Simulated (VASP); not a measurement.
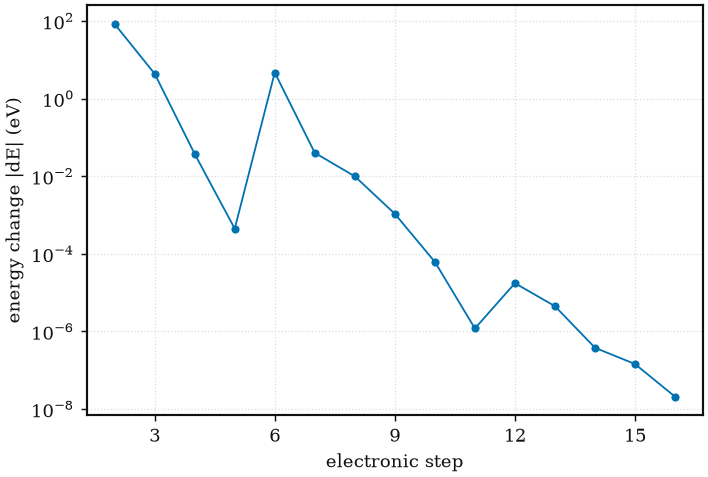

The plot shows the electronic steps of a calculation: energy change |dE|.

GaN (I4/mmm, 2 atoms in the cell); VASP, DFT, r2SCAN, plane waves, PAW; cutoff 520 eV, 10×10×10 k-mesh, Gaussian smearing of 0.01 eV.

> Was self-consistency reached?

It converged, after 16 steps. The energy change falls unevenly and jumps up by a factor of two or more twice on the way down, most sharply at step 6 (by about 4 orders of magnitude). The jump at step 6 comes where the charge density, held fixed for the first 5 steps, starts to be updated.

> Read the energy change at the first and at the last step drawn.

It starts near 80 and ends near 2 × 10⁻⁸ eV.

Time and hardware: the r2SCAN single point behind this (2 atoms in its input) took 45 s on one MPI rank of Intel Xeon 6975P-C. Launch command: `mpirun -np 1 vasp_std`. The host was shared, so the time is rough.
